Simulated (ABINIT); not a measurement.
Hubbard response calculation, with input and output: MnSi (part 1 of 4)

System: MnSi (2 atoms in the cell).
Method: Kohn-Sham DFT of a periodic cell, LDA, DFT+U, JTH PAW LDA v2.0, spin-polarised (ABINIT 10.8.3).

The structure was made by swapping elements on the sites of another compound; it need not be a known phase.

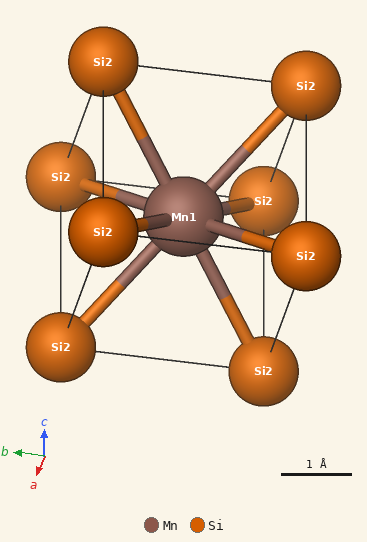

Figure 1. The structure (ball-and-stick view of the cell of the calculation, seen at an oblique angle; atoms are numbered from 1 in the order of the input). Near neighbours in the crystal (not all of them lie inside the picture): Mn has 8 Si at 2.59 Å; Si has 8 Mn at 2.59 Å.

Key numbers

```tsv
quantity	value
outcome	converged
space group (tolerance 0.01 Å)	Pm-3m (221)
electrons treated	19
free energy	−2964.9574 eV
Fermi energy of the self-consistent step	8.830 eV
gap on the k-point mesh	none (metallic)
net moment of the cell	0.17 μB
pressure	−38.32 GPa
largest force (length of the vector)	under 0.001 eV/Å
hardware	1 thread of Arm Neoverse V1, 24 GiB of memory available, shared host
wall time	2.8 min
peak memory	0.1 GiB
```

Remarks

Settings noted for this run: diemac set to 5.0. Points of doubt noted for this run: cell small for linear response. The k-point mesh may be coarse for a cell of this size, so the results may not be converged.

Input
```
# Datasets
ndtset 4

# Pseudopotentials
pp_dirpath "./"
pseudos "Mn.LDA_PW-JTH.xml, Si.LDA_PW-JTH.xml"

# Structure
acell 3*1.0
rprim
     5.6454272755     0.0000000000     0.0000000000
     0.0000000000     5.6454272755     0.0000000000
     0.0000000000     0.0000000000     5.6454272755
ntypat 2
znucl 25 14
natom 2
typat 1 2
xred
            1/2            1/2            1/2
            0.0            0.0            0.0

# Plane-wave basis
ecut 26.0
pawecutdg 48.0

# k points
kptopt 2
ngkpt 4 4 4
nshiftk 1
shiftk 0.0 0.0 0.0

# Exchange and correlation
ixc 7

# Bands and occupations
nband 15
occopt 3
tsmear 0.05 eV

# Spin
nsppol 2
spinat
     0.0000000000     0.0000000000     4.0000000000
     0.0000000000     0.0000000000     0.0000000000
nsym 1

# DFT+U
usepawu 1
lpawu 2 -1
upawu 0.0 0.0 eV
jpawu 0.0 0.0 eV
dmatpuopt 1

# SCF cycle
nstep 120
diemac 5.0
tolvrs 1.0e-9

# Output
prteig 0
prtebands 0
prtden 0
prtwf 0

# Linear response
irdwfk 1
macro_uj 1
pawujat 1
pawujv1 -0.15 eV
pawujv2 -0.05 eV
pawujv3 0.05 eV
pawujv4 0.15 eV
```

File gs.abi
```
# Pseudopotentials
pp_dirpath "./"
pseudos "Mn.LDA_PW-JTH.xml, Si.LDA_PW-JTH.xml"

# Structure
acell 3*1.0
rprim
     5.6454272755     0.0000000000     0.0000000000
     0.0000000000     5.6454272755     0.0000000000
     0.0000000000     0.0000000000     5.6454272755
ntypat 2
znucl 25 14
natom 2
typat 1 2
xred
            1/2            1/2            1/2
            0.0            0.0            0.0

# Plane-wave basis
ecut 26.0
pawecutdg 48.0

# k points
kptopt 2
ngkpt 4 4 4
nshiftk 1
shiftk 0.0 0.0 0.0

# Exchange and correlation
ixc 7

# Bands and occupations
nband 15
occopt 3
tsmear 0.05 eV

# Spin
nsppol 2
spinat
     0.0000000000     0.0000000000     4.0000000000
     0.0000000000     0.0000000000     0.0000000000
nsym 1

# DFT+U
usepawu 1
lpawu 2 -1
upawu 0.0 0.0 eV
jpawu 0.0 0.0 eV
dmatpuopt 1

# SCF cycle
nstep 120
diemac 5.0
tolvrs 1.0e-9

# Output
prteig 0
prtebands 0
prtden 0
```

Command:
```bash
abinit gs.abi > log 2>&1
ln -s gso_WFK runi_DS1_WFK
ln -s gso_WFK runi_DS2_WFK
ln -s gso_WFK runi_DS3_WFK
ln -s gso_WFK runi_DS4_WFK
abinit run.abi > log 2>&1
lruj runo_DS1_LRUJ.nc runo_DS2_LRUJ.nc runo_DS3_LRUJ.nc runo_DS4_LRUJ.nc > lruj.log 2>&1
```

Log
```
.Version 10.8.3 of ABINIT
 DATASET    1 : space group P1 (#  1); Bravais aP (primitive triclinic)
================================================================================
 Values of the parameters that define the memory need for DATASET  1.
     intxc =       0    ionmov =       0      iscf =      17    lmnmax =      18
     lnmax =       6     mgfft =      27  mpssoang =       3    mqgrid =    3001
     natom =       2  nloc_mem =       2    nspden =       2   nspinor =       1
    nsppol =       2      nsym =       1    n1xccc =       1    ntypat =       2
    occopt =       3   xclevel =       1
       mpw =        1141          nfft =       19683          nkpt =          36
 PAW method is used; the additional fine FFT grid is defined by:
   mgfftf=        36    nfftf =     46656
================================================================================
================================================================================

 DATASET    2 : space group P1 (#  1); Bravais aP (primitive triclinic)
================================================================================
 Values of the parameters that define the memory need for DATASET  2.
     intxc =       0    ionmov =       0      iscf =      17    lmnmax =      18
     lnmax =       6     mgfft =      27  mpssoang =       3    mqgrid =    3001
     natom =       2  nloc_mem =       2    nspden =       2   nspinor =       1
    nsppol =       2      nsym =       1    n1xccc =       1    ntypat =       2
    occopt =       3   xclevel =       1
       mpw =        1141          nfft =       19683          nkpt =          36
 PAW method is used; the additional fine FFT grid is defined by:
   mgfftf=        36    nfftf =     46656
================================================================================
================================================================================

 DATASET    3 : space group P1 (#  1); Bravais aP (primitive triclinic)
================================================================================
 Values of the parameters that define the memory need for DATASET  3.
     intxc =       0    ionmov =       0      iscf =      17    lmnmax =      18
     lnmax =       6     mgfft =      27  mpssoang =       3    mqgrid =    3001
     natom =       2  nloc_mem =       2    nspden =       2   nspinor =       1
    nsppol =       2      nsym =       1    n1xccc =       1    ntypat =       2
    occopt =       3   xclevel =       1
       mpw =        1141          nfft =       19683          nkpt =          36
 PAW method is used; the additional fine FFT grid is defined by:
   mgfftf=        36    nfftf =     46656
================================================================================
================================================================================

 DATASET    4 : space group P1 (#  1); Bravais aP (primitive triclinic)
================================================================================
 Values of the parameters that define the memory need for DATASET  4.
     intxc =       0    ionmov =       0      iscf =      17    lmnmax =      18
     lnmax =       6     mgfft =      27  mpssoang =       3    mqgrid =    3001
     natom =       2  nloc_mem =       2    nspden =       2   nspinor =       1
    nsppol =       2      nsym =       1    n1xccc =       1    ntypat =       2
    occopt =       3   xclevel =       1
       mpw =        1141          nfft =       19683          nkpt =          36
 PAW method is used; the additional fine FFT grid is defined by:
   mgfftf=        36    nfftf =     46656
================================================================================
================================================================================

--------------------------------------------------------------------------------
------------- Echo of variables that govern the present computation ------------
--------------------------------------------------------------------------------
 -outvars: echo values of preprocessed input variables --------
            acell      1.0000000000E+00  1.0000000000E+00  1.0000000000E+00 Bohr
              amu      5.49380500E+01  2.80855000E+01
         atvshift1      -0.00551   -0.00551   -0.00551   -0.00551   -0.00551
                        -0.00551   -0.00551   -0.00551   -0.00551   -0.00551
                         0.00000    0.00000    0.00000    0.00000    0.00000
                         0.00000    0.00000    0.00000    0.00000    0.00000
         atvshift2      -0.00184   -0.00184   -0.00184   -0.00184   -0.00184
                        -0.00184   -0.00184   -0.00184   -0.00184   -0.00184
                         0.00000    0.00000    0.00000    0.00000    0.00000
                         0.00000    0.00000    0.00000    0.00000    0.00000
         atvshift3       0.00184    0.00184    0.00184    0.00184    0.00184
                         0.00184    0.00184    0.00184    0.00184    0.00184
                         0.00000    0.00000    0.00000    0.00000    0.00000
                         0.00000    0.00000    0.00000    0.00000    0.00000
         atvshift4       0.00551    0.00551    0.00551    0.00551    0.00551
                         0.00551    0.00551    0.00551    0.00551    0.00551
                         0.00000    0.00000    0.00000    0.00000    0.00000
                         0.00000    0.00000    0.00000    0.00000    0.00000
           diemac      5.00000000E+00
           diemix      4.50000000E-01
        dmatpuopt           1
             ecut      2.60000000E+01 Hartree
           irdwfk           1
              ixc           7
           jdtset        1    2    3    4
           kptopt           2
         kptrlatt        4    0    0      0    4    0      0    0    4
          kptrlen      2.25817091E+01
            lpawu           2      -1
         macro_uj        1
            natom           2
            nband          15
        natvshift        5
           ndtset           4
            ngfft          27      27      27
          ngfftdg          36      36      36
             nkpt          36
           nspden           2
           nsppol           2
            nstep         120
             nsym           1
           ntypat           2
           occopt           3
        pawecutdg      4.80000000E+01 Hartree
           pawujv1    -5.5123983263E-03 Hartree
           pawujv2    -1.8374661088E-03 Hartree
           pawujv3     1.8374661088E-03 Hartree
           pawujv4     5.5123983263E-03 Hartree
           prtden           0
        prtebands           0
           prteig           0
            prtwf           0
            rprim      5.6454272755E+00  0.0000000000E+00  0.0000000000E+00
                       0.0000000000E+00  5.6454272755E+00  0.0000000000E+00
                       0.0000000000E+00  0.0000000000E+00  5.6454272755E+00
          spgroup           1
           spinat      0.0000000000E+00  0.0000000000E+00  4.0000000000E+00
                       0.0000000000E+00  0.0000000000E+00  0.0000000000E+00
           tolvrs      1.00000000E-09
           tsmear      1.83746611E-03 Hartree
            typat      1  2
          usepawu           1
           useylm           1
           xangst      1.4937157290E+00  1.4937157290E+00  1.4937157290E+00
                       0.0000000000E+00  0.0000000000E+00  0.0000000000E+00
            xcart      2.8227136378E+00  2.8227136378E+00  2.8227136378E+00
                       0.0000000000E+00  0.0000000000E+00  0.0000000000E+00
             xred      5.0000000000E-01  5.0000000000E-01  5.0000000000E-01
                       0.0000000000E+00  0.0000000000E+00  0.0000000000E+00
            znucl       25.00000   14.00000

================================================================================

 chkinp: Checking input parameters for consistency, jdtset=   1.

 chkinp: Checking input parameters for consistency, jdtset=   2.

 chkinp: Checking input parameters for consistency, jdtset=   3.

 chkinp: Checking input parameters for consistency, jdtset=   4.

================================================================================
== DATASET  1 ==================================================================

--- !DatasetInfo
iteration_state: {dtset: 1, }
dimensions: {natom: 2, nkpt: 36, mband: 15, nsppol: 2, nspinor: 1, nspden: 2, mpw: 1141, }
cutoff_energies: {ecut:  26.0, pawecutdg:  48.0, }
electrons: {nelect:   1.90000000E+01, charge:   0.00000000E+00, occopt:   3.00000000E+00, tsmear:   1.83746611E-03, }
meta: {optdriver: 0, ionmov: 0, optcell: 0, iscf: 17, paral_kgb: 0, }
...

 Exchange-correlation functional for the present dataset will be:
  LDA: Perdew-Wang 92 LSD fit to Ceperley-Alder data - ixc=7
  J.P.Perdew and Y.Wang, PRB 45, 13244 (1992)

 Real(R)+Recip(G) space primitive vectors, cartesian coordinates (Bohr,Bohr^-1):
 R(1)=  5.6454273  0.0000000  0.0000000  G(1)=  0.1771345  0.0000000  0.0000000
 R(2)=  0.0000000  5.6454273  0.0000000  G(2)=  0.0000000  0.1771345  0.0000000
 R(3)=  0.0000000  0.0000000  5.6454273  G(3)=  0.0000000  0.0000000  0.1771345
 Unit cell volume ucvol=  1.7992456E+02 bohr^3
 Angles (23,13,12)=  9.00000000E+01  9.00000000E+01  9.00000000E+01 degrees

 Coarse grid specifications (used for wave-functions):

 getcut: wavevector=  0.0000  0.0000  0.0000  ngfft=  27  27  27
         ecut(hartree)=     26.000   => boxcut(ratio)=   2.00643

 Fine grid specifications (used for densities):

 getcut: wavevector=  0.0000  0.0000  0.0000  ngfft=  36  36  36
         ecut(hartree)=     48.000   => boxcut(ratio)=   2.04465

--- Pseudopotential description ------------------------------------------------
- pspini: atom type   1  psp file is ./Mn.LDA_PW-JTH.xml
 Pseudopotential format is: paw10
 basis_size (lnmax)=  6 (lmn_size= 18), orbitals=   0   0   1   1   2   2
 Spheres core radius: rc_sph= 2.11191681
 Shapefunction is SIN type: shapef(r)=[sin(pi*r/rshp)/(pi*r/rshp)]**2
 Radius for shape functions =  1.80270168
 Compensation charge density is not taken into account in XC energy/potential

- pspini: atom type   2  psp file is ./Si.LDA_PW-JTH.xml
 Pseudopotential format is: paw10
 basis_size (lnmax)=  4 (lmn_size=  8), orbitals=   0   0   1   1
 Spheres core radius: rc_sph= 1.90944987
 Shapefunction is BESSEL type: shapef(r,l)=aa(1,l)*jl(q(1,l)*r)+aa(2,l)*jl(q(2,l)*r)
 Radius for shape functions =  1.60149249
 Compensation charge density is not taken into account in XC energy/potential

   6.30879427E+02                                ecore*ucvol(ha*bohr**3)
--------------------------------------------------------------------------------

-inwffil : will read wavefunctions from disk file runi_DS1_WFK

 ******************************************
 DFT+U Method used: FLL
 ******************************************

================================================================================

--- !BeginCycle
iteration_state: {dtset: 1, }
solver: {iscf: 17, nstep: 120, nline: 4, wfoptalg: 10, }
tolerances: {tolvrs: 1.00E-09, }
...
```
